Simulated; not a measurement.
Given this structure, coordinates from a relaxation with DFT, PBEsol, plane waves (420 eV) with PAW, scalar-relativistic; the starting structure was generated, so it need not be a known form of this composition, written in its standard cell:

```
Co
1.0
     3.40637    0.00000    0.00000
     0.00000    3.40637    0.00000
     0.00000    0.00000    3.40637
Co
4
Cartesian
  0.0000 0.0000 0.0000
  0.0000 1.7032 1.7032
  1.7032 0.0000 1.7032
  1.7032 1.7032 0.0000
```

What does the kinematic electron diffraction pattern along [110] look like at 120 kV (B = 0.3 Å²)?

Answer. The spots form a centred rectangular net with both shortest vectors at d = 1.97 Å, 70.5° apart. They are -1 1 -1 and -1 1 1. The pattern has symmetry 2mm. The lattice centring (F) removes all reflections that break h + k = 2n, h + l = 2n.

Strongest reflections with d > 0.80 Å, one of each family (|F|² from tabulated Gaussian fits of the electron scattering factors, times a small damping for the curvature of the Ewald sphere):

```csv
hkl,d (Å),I (strongest = 100)
1 -1 1,1.967,100
0 0 2,1.703,75
2 -2 0,1.204,35
1 -1 3,1.027,23
2 -2 2,0.983,20
0 0 4,0.852,13
```

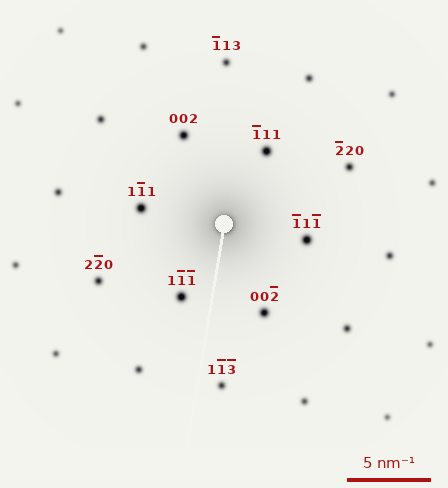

Calculated pattern, seen from the source side with [110] pointing towards the source.

Run time: the PBEsol relaxation behind this (2 atoms in its input) took 19 s (wall time) on 2 threads of Arm Neoverse V2. Command: `dft run input.yaml --threads 2 --pin off --max-ram 5120MiB --backend cpu --events-out ev --progress --plain --runs-dir out`. The host was shared, and the program was a development build.
